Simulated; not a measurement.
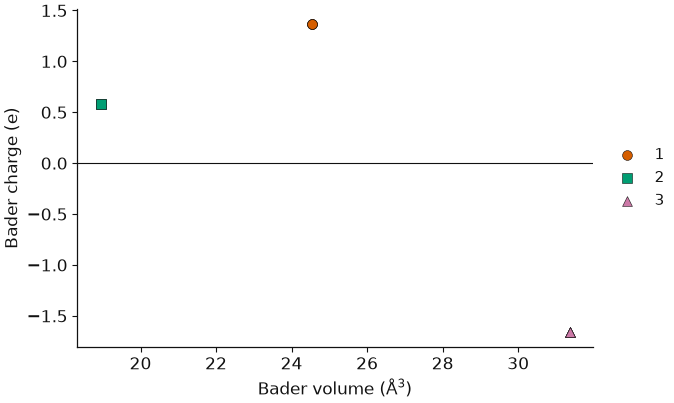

Bader charges of the atoms (positive: electrons lost), against the volumes of their basins.

The material is La₂MgPd₂, space group P4/mbm (No. 127), 10 atoms in the cell.

DFT with r2SCAN, PAW plane waves, no spin polarisation, 4×4×8 k mesh, 500 eV cutoff.

**Which number is which element?**

1 is La; 2 is Mg; 3 is Pd. The Bader charges are La +1.36 e, Mg +0.58 e and Pd −1.65 e.

The structure was built from a prototype or by substitution, so it need not be a known phase. The atoms aren't at rest in this cell (largest force 0.6 eV/Å), so the relaxed material can differ.

Timing: the run behind this (10 atoms in its input) needed 3.3 min of wall time on one thread (processor not recorded). The program was a development build.
